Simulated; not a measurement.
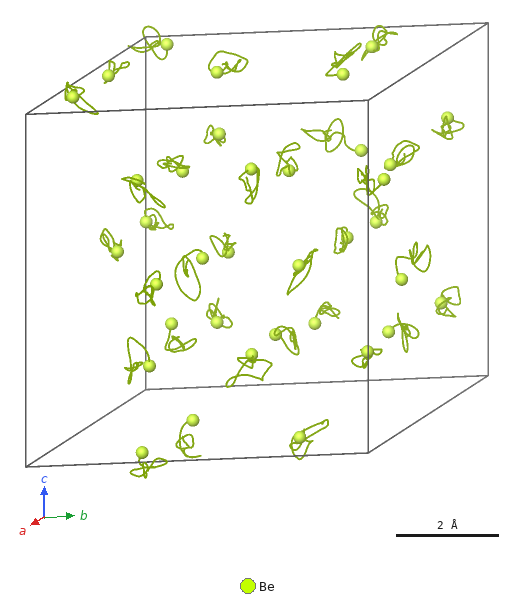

A Born-Oppenheimer molecular dynamics run of a 36-atom cell of Be, 224 fs long. It starts from the last geometry of an earlier run, with fresh velocities. Lines trace each atom's path, in the colour of its element; spheres stand at the starting positions. Seen slightly off an axis in the simulation cell.

All numbers below come from DFT PBE-D3(BJ), scalar-relativistic, plane waves, PAW. Settings: plane-wave cutoff 420 eV; k-point mesh 2 × 2 × 2; Fermi-Dirac smearing 0.24 eV; low-accuracy preset; Langevin thermostat (NVT); set temperature 2240 K, then to 300 K over 112 steps, then to 300 K over 37 steps; time step 1.5 fs; friction 0.02 per fs.

The input:
```yaml
accuracy: low
crystal:
  lattice:
    - [6.87, 0.0, 0.0]
    - [-3.435, 5.949595, 0.0]
    - [0.0, 0.0, 7.17686]
  atoms:
    - { symbol: Be, position: [0.01120155, 0.06603076, -0.02122763] }
    - { symbol: Be, position: [0.18175416, 0.27183584, 0.21961769] }
    - { symbol: Be, position: [0.03073779, 0.01203882, 0.48187705] }
    - { symbol: Be, position: [0.15132286, 0.26797256, 0.74749059] }
    - { symbol: Be, position: [-0.03243408, 0.32846396, 0.02089452] }
    - { symbol: Be, position: [0.18360567, 0.5580839, 0.20581962] }
    - { symbol: Be, position: [-0.00227979, 0.38077863, 0.50250007] }
    - { symbol: Be, position: [0.12404114, 0.67274141, 0.6786741] }
    - { symbol: Be, position: [0.05813214, 0.68090549, -0.04215446] }
    - { symbol: Be, position: [0.13848823, 0.91114411, 0.23976358] }
    - { symbol: Be, position: [0.01159119, 0.67705947, 0.45060471] }
    - { symbol: Be, position: [0.12210623, 0.92426351, 0.76052474] }
    - { symbol: Be, position: [0.39131568, 0.02814651, -0.02524926] }
    - { symbol: Be, position: [0.44730519, 0.2321088, 0.27558567] }
    - { symbol: Be, position: [0.37894919, 0.05028528, 0.47238302] }
    - { symbol: Be, position: [0.43837425, 0.26122935, 0.70487033] }
    - { symbol: Be, position: [0.4010573, 0.34868679, -0.025829] }
    - { symbol: Be, position: [0.4575575, 0.5393515, 0.23525096] }
    - { symbol: Be, position: [0.3229637, 0.35427605, 0.44648061] }
    - { symbol: Be, position: [0.46122926, 0.57994339, 0.69902796] }
    - { symbol: Be, position: [0.49687665, 0.75020339, -0.0265553] }
    - { symbol: Be, position: [0.41738088, 0.8554315, 0.22137366] }
    - { symbol: Be, position: [0.34967923, 0.71083807, 0.47926575] }
    - { symbol: Be, position: [0.49609465, 0.88786316, 0.71142965] }
    - { symbol: Be, position: [0.7141831, 0.03749409, -0.01533249] }
    - { symbol: Be, position: [0.78822343, 0.28697439, 0.22856617] }
    - { symbol: Be, position: [0.66660794, -0.01905076, 0.41982663] }
    - { symbol: Be, position: [0.7741468, 0.24596595, 0.75328633] }
    - { symbol: Be, position: [0.67708223, 0.37493369, 0.04689929] }
    - { symbol: Be, position: [0.74604713, 0.57092006, 0.24079619] }
    - { symbol: Be, position: [0.71822933, 0.41740954, 0.51339646] }
    - { symbol: Be, position: [0.76547505, 0.57632598, 0.77065289] }
    - { symbol: Be, position: [0.7886812, 0.72612747, 0.00905987] }
    - { symbol: Be, position: [0.82914019, 0.93818449, 0.2523448] }
    - { symbol: Be, position: [0.70869591, 0.69551264, 0.47979351] }
    - { symbol: Be, position: [0.85513992, 0.99526741, 0.74417319] }
basis:
  ecutwfc: 420.0
kpoints:
  mp_grid: { grid: [2, 2, 2] }
hamiltonian:
  xc: pbe
  dispersion: d3bj
scf:
  occupations: { method: fermi_dirac, width: 0.24 }
  lower_state_search: "off"
md:
  timestep: 1.5
  n_steps: 149
  ensemble: nvt_langevin
  temperature: 2240.0
  initial_velocities: maxwell_boltzmann
  seed: 488274
  friction: 0.02
  temperature_schedule:
    - { n_steps: 112, end_temperature: 300.0 }
    - { n_steps: 37, end_temperature: 300.0 }
```

Command:
```bash
dft run input.yaml --threads 1 --pin off --max-ram 3072MiB --backend cpu --events-out ev --progress --plain --runs-dir out
```

Question: Describe the motion.

Answer: Root-mean-square distances from the starting positions over the second half, with the common drift of all atoms taken out: Be 0.43 Å. Against the typical shortest distance between atoms in the first frame, about 1.9 Å these are large excursions, but over 224 fs one can't yet tell strong vibration from the start of diffusion. Under the programmed temperature the kinetic temperature goes from 2446 K (first eighth) to 571 K (last eighth), with a peak of 2718 K. That is well off the final set point of 300 K. The potential energy in the second half lies on average 264 meV per atom below the first frame. The first frame is far from relaxed (forces up to 4.4 eV/Å), so much of the motion is the structure settling.

Limits of the set-up: the k-point mesh may be coarse for a cell with partly filled bands; the program's low-accuracy preset was used.

Time and hardware: the PBE-D3(BJ) dynamics run behind this (36 atoms in its input) took 11 min of wall time on one thread of Intel Xeon Platinum 8559C (Emerald Rapids). The host was shared with other jobs. The program was a development build.
